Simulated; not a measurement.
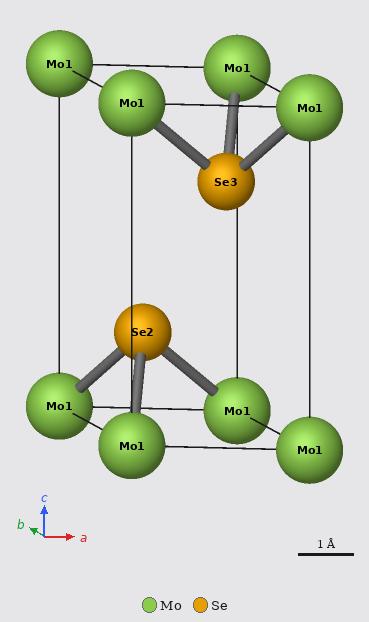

Figure 1. The structure as given in the input (ball-and-stick view of the cell of the calculation, seen slightly off an axis; atoms are numbered from 1 in the order of the input). An atom can appear more than once, as a periodic image.

## Single-point calculation, with input and output: MoSe2

System: MoSe2 (3 atoms in the cell).
Method: DFT, LDA, plane waves, PAW.

The structure was built on a prototype by a generator. The run did not end well. The geometry comes from this level: r2scan-rvv10. Figures and captions count atoms from 1; the log counts them from 0 in places.

## The input
```yaml
crystal:
  lattice:
    - [3.3028517917, 0.0, 0.0]
    - [-1.6514258959, 2.8603535566, 0.0]
    - [0.0, 0.0, 6.5200580396]
  atoms:
    - { symbol: Mo, position: [0.0, 0.0, 0.0] }
    - { symbol: Se, position: [0.3333333333, 0.6666666667, 0.2584225786] }
    - { symbol: Se, position: [0.6666666667, 0.3333333333, 0.7415774214] }
kpoints:
  mp_grid: { grid: [6, 6, 2] }
hamiltonian:
  xc: lda
scf:
  occupations: { method: fermi_dirac, width: 0.02 }
output:
  optics:
    e_range: [2, 30]
    de: 40
    sigma: 0.4
    scissors: 0
    scheme: fermi_dirac
    drude_damping: 0.2
    bands: { spectra_wanted_up_to: 30 }
```

Run on 4 threads of Arm Neoverse V2, 24 GiB of memory available, shared host.

Launch command:
```bash
dft run input.yaml --threads 4 --pin off --max-ram 3686MiB --backend cpu --events-out ev --progress --plain --runs-dir out
```

## What the program printed
```
Engine: dft, aarch64-unknown-linux-gnu
Pseudopotentials: kind: paw
Pseudopotential: Mo, paw, valence charge 14, recommended cutoff 420 eV (normal), Mo.paw
Pseudopotential: Se, paw, valence charge 16, recommended cutoff 420 eV (normal), Se.paw
Functional definition: SPW92
  exchange = slater_x
  correlation = pw_c
Crystal: 3 atoms, lattice volume = 61.597 Å³
Basis set: ecut = 420 eV, 1245 PW (Γ)
Bands: 28, of which v1, the nominal top of the filled ones, is band 23 counted from 1 (22 counted from 0)
Symmetry: 12 space group operations
Space group: P-3m1 (ITA 164), of the structure as read, at distance tolerance 3.9e-5 Å
k-points: 14 of 72
Non-local potential: Mo, projectors of the file, l = 0: 3, l = 1: 2, l = 2: 2, l = 3: 1
Non-local potential: Se, projectors of the file, l = 0: 2, l = 1: 2, l = 2: 3, l = 3: 1
PAW form: soft (Blöchl's): semilocal exchange-correlation on the pseudo side does not see the compensation charge
PAW frozen core: Mo, regenerated for the run's functional, and the local potential with it (the file was generated under x = pbe(κ = 0.804, μ = 0.2195149727645171), c = pbe(β = 0.06672455060314922))
PAW frozen core: Se, regenerated for the run's functional, and the local potential with it (the file was generated under x = pbe(κ = 0.804, μ = 0.2195149727645171), c = pbe(β = 0.06672455060314922))
PAW one-centre angular grid: Mo, 590 points (default); XC on 64 Gauss nodes
PAW one-centre angular grid: Se, 590 points (default); XC on 64 Gauss nodes
Initial density: superposition of atomic densities (neutral atoms: chi_scale 0, normalization atom), corrected by the library's trained network
Initial wavefunctions: pseudopotential atomic-orbital guess
Functional: x = slater, c = lda
SCF iter   1: F=—  HF=-15610.823260 eV  |F-HF|=—  |Δ(HF+E_count)|=         —  Δρ=7.24e-3  dr2=3.20e-2  ethr=1.77e-3  ⟨swp⟩=6.1  Hψ=1541  notcnv=0
preconditioner: auto → LDOS  [insulator: Δε(μ)=0.109 eV  Ē_g=8.423 eV  σ=0.020 eV  W_gap=0.65  n_scr=22 (ndim 8)  ℏωp=20.1 eV  f_vac=0.040  D(μ)=1.97/eV (n_scr^D=22)  ε∞_Penn≈6.7  β→1.0]
SCF iter   2: F=—  HF=-15610.819901 eV  |F-HF|=—  |Δ(HF+E_count)|=   3.36e-3  Δρ=1.42e-3  dr2=6.55e-4  ethr=6.96e-5  ⟨swp⟩=2.1  Hψ=676  notcnv=0  defer=7
SCF iter   3: F=—  HF=-15610.819685 eV  |F-HF|=—  |Δ(HF+E_count)|=   2.16e-4  Δρ=6.33e-4  dr2=3.86e-4  ethr=1.42e-6  ⟨swp⟩=2.0  Hψ=723  notcnv=0  defer=7
SCF iter   4: F=—  HF=-15610.819574 eV  |F-HF|=—  |Δ(HF+E_count)|=   1.10e-4  Δρ=1.70e-4  dr2=3.04e-5  ethr=8.39e-7  ⟨swp⟩=3.0  Hψ=713  notcnv=0  defer=7
SCF iter   5: F=—  HF=-15610.819563 eV  |F-HF|=—  |Δ(HF+E_count)|=   1.14e-5  Δρ=6.77e-5  dr2=5.87e-6  ethr=6.61e-8  ⟨swp⟩=2.6  Hψ=674  notcnv=0  defer=7
SCF iter   6: F=—  HF=-15610.819559 eV  |F-HF|=—  |Δ(HF+E_count)|=   4.16e-6  Δρ=6.62e-6  dr2=5.21e-8  ethr=1.28e-8  ⟨swp⟩=2.0  Hψ=408  notcnv=0  defer=7
SCF iter   7: F=—  HF=-15610.819563 eV  |F-HF|=—  |Δ(HF+E_count)|=   4.38e-6  Δρ=2.36e-6  dr2=4.71e-9  ethr=1.13e-10  ⟨swp⟩=2.0  Hψ=690  notcnv=0  defer=7
SCF iter   8: F=—  HF=-15610.819563 eV  |F-HF|=—  |Δ(HF+E_count)|=  2.64e-10  Δρ=4.16e-7  dr2=8.41e-11  ethr=1.02e-11  ⟨swp⟩=2.0  Hψ=441  notcnv=0  defer=7
SCF iter   9: F=-15610.819563 eV  HF=-15610.819563 eV  |F-HF|=0.00e0  |Δ(HF+E_count)|=  7.28e-12  Δρ=6.63e-8  dr2=4.41e-12  ethr=1.00e-12  ⟨swp⟩=4.9  Hψ=1141  notcnv=0
SCF 1 converged in 9 iterations: F = -15610.819563 eV  dr2 = 4.41e-12
  greatest PAW one-centre occupation: 1.000 electrons in one spin orbital (limit 2), on the Se atom at site 2 (counted from 0), in its partial waves of l = 2
```

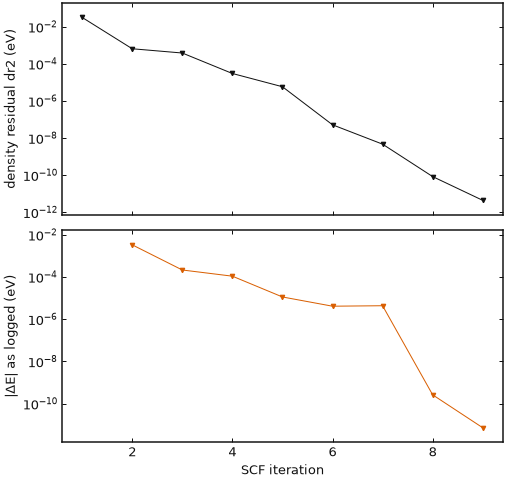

Figure 2. Convergence of the self-consistent field: density residual dr2 and size of the energy change against the SCF iteration. The run ended after 9 iterations.

```
NSCF: frozen V_eff on 14 k-points
Optics k sum: 0 of 14 k-points
Optics k sum: 1 of 14 k-points
Optics k sum: 2 of 14 k-points
Optics k sum: 3 of 14 k-points
Optics k sum: 4 of 14 k-points
Optics k sum: 5 of 14 k-points
Optics k sum: 6 of 14 k-points
Optics k sum: 7 of 14 k-points
Optics k sum: 8 of 14 k-points
Optics k sum: 9 of 14 k-points
Optics k sum: 10 of 14 k-points
Optics k sum: 11 of 14 k-points
Optics k sum: 12 of 14 k-points
Optics k sum: 13 of 14 k-points
Optics k sum: 14 of 14 k-points
Optics k sum: 0 of 14 k-points
Optics k sum: 1 of 14 k-points
Optics k sum: 2 of 14 k-points
Optics k sum: 3 of 14 k-points
Optics k sum: 4 of 14 k-points
Optics k sum: 5 of 14 k-points
Optics k sum: 6 of 14 k-points
Optics k sum: 7 of 14 k-points
Optics k sum: 8 of 14 k-points
Optics k sum: 9 of 14 k-points
Optics k sum: 10 of 14 k-points
Optics k sum: 11 of 14 k-points
Optics k sum: 12 of 14 k-points
Optics k sum: 13 of 14 k-points
Optics k sum: 14 of 14 k-points
Optics k sum: 0 of 14 k-points
Optics k sum: 1 of 14 k-points
Optics k sum: 2 of 14 k-points
Optics k sum: 3 of 14 k-points
Optics k sum: 4 of 14 k-points
Optics k sum: 5 of 14 k-points
Optics k sum: 6 of 14 k-points
Optics k sum: 7 of 14 k-points
Optics k sum: 8 of 14 k-points
Optics k sum: 9 of 14 k-points
Optics k sum: 10 of 14 k-points
Optics k sum: 11 of 14 k-points
Optics k sum: 12 of 14 k-points
Optics k sum: 13 of 14 k-points
Optics k sum: 14 of 14 k-points
Optics k sum: 0 of 14 k-points
Optics k sum: 1 of 14 k-points
Optics k sum: 2 of 14 k-points
Optics k sum: 3 of 14 k-points
Optics k sum: 4 of 14 k-points
Optics k sum: 5 of 14 k-points
Optics k sum: 6 of 14 k-points
Optics k sum: 7 of 14 k-points
Optics k sum: 8 of 14 k-points
Optics k sum: 9 of 14 k-points
Optics k sum: 10 of 14 k-points
Optics k sum: 11 of 14 k-points
Optics k sum: 12 of 14 k-points
Optics k sum: 13 of 14 k-points
Optics k sum: 14 of 14 k-points
Optics k sum: 0 of 14 k-points
```

## Outcome

| quantity | value |
| --- | --- |
| outcome | stopped at the time limit |
| space group (tolerance 0.01 Å) | P-3m1 (164) |
| wall time | 2.1 min (CPU time 7.9 min) |
| peak memory | 0.67 GiB |

## What went wrong

Some settings of this run were drawn to be unusual or wrong. The run was cut off by its time limit, so the output is incomplete.
